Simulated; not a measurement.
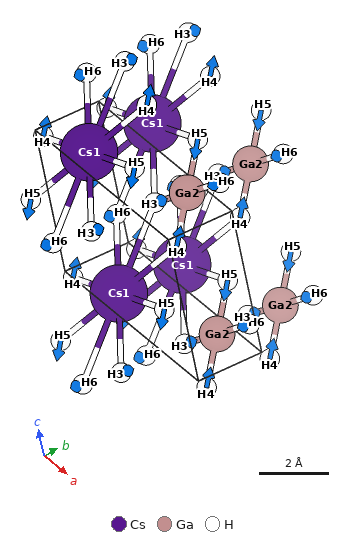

This is a relaxation of crystalline CsGaH₄ (built on the WOF4-79 type type). The starting structure is drawn; blue arrows show the displacements (the part carried along by the change of the cell is left out), 10 times their true length.

The picture is a ball-and-stick view of the cell of the calculation, repeated 1 × 2 × 1 with one cell outlined, seen slightly off an axis.

Computed with DFT, r2SCAN+rVV10, plane waves, PAW.

Input
```yaml
crystal:
  lattice:
    - [-2.6799999652, 2.6799999652, 3.5761299411]
    - [2.6799999652, -2.6799999652, 3.5761299411]
    - [2.6799999652, 2.6799999652, -3.5761299411]
  atoms:
    - { symbol: Cs, position: [0.2736609606, 0.2736609606, 0.0] }
    - { symbol: Ga, position: [0.7729576533, 0.7729576533, 0.0] }
    - { symbol: H, position: [0.4579955205, 0.7731208816, 0.6848792141] }
    - { symbol: H, position: [-0.2268836936, 0.4579955205, 0.6848746389] }
    - { symbol: H, position: [0.7731208816, 0.0882416675, 0.3151253611] }
    - { symbol: H, position: [0.0882416675, -0.2268836936, 0.3151207859] }
kpoints:
  mp_grid: { grid: [6, 6, 6] }
hamiltonian:
  xc: r2scan
  dispersion: rvv10
scf:
  occupations: { method: fermi_dirac, width: 0.03 }
relax:
  f_tol: 0.01
  cell: {}
  max_steps: 120
```

Command:
```bash
dft run input.yaml --threads 2 --pin off --max-ram 2211MiB --backend cpu --events-out ev --progress --plain --runs-dir out
```

Which element moves most?

Hydrogen: up to 0.067 Å, against 0.003 Å for caesium.

Describe the change and its energy.

After 5 accepted moves (6 points after the start) the energy has fallen by 44.3 meV per cell of the calculation. The largest force component goes from 0.19 to 0.00036 eV/Å. The pressure goes from 0.50 to 0.01 GPa. At 1 point the geometry stayed and the basis and grid were re-selected for the new cell (energy shift of 0.9 meV per cell of the calculation at most each time). The largest moves relative to the cell, 0.067 Å, are those of H3, H4, H5 and H6. H4 goes along [0 1 1]. Largest moves by element: H 0.067 Å, Cs 0.003 Å, Ga 0.002 Å. The drawn cell changes as follows: a = b = c 5.211 → 5.248 Å (+0.7 %), α 118.1° → 116.5°, β 118.1° → 116.5°, γ 93.3° → 96.2°; the volume changes by +4.1 %. Near-neighbour distances that change, for instance: Cs1–H3 2.857 → 2.968 Å, Cs1–Ga2 3.581 → 3.506 Å, Ga2–H3 1.689 → 1.673 Å. Among the angles between lasting bonds that change: Cs1–H3–Cs1 139.4° → 137.0°. The space group (tolerance 0.01 Å) goes from I4mm (No. 107) to I4/mmm (No. 139).

Time and hardware: the r2SCAN+rVV10 relaxation behind this (6 atoms in its input) took 48 s on 2 threads of Intel Xeon 6975P-C (Granite Rapids), with a peak memory of 0.85 GiB. The host was shared, and the program was a development build.
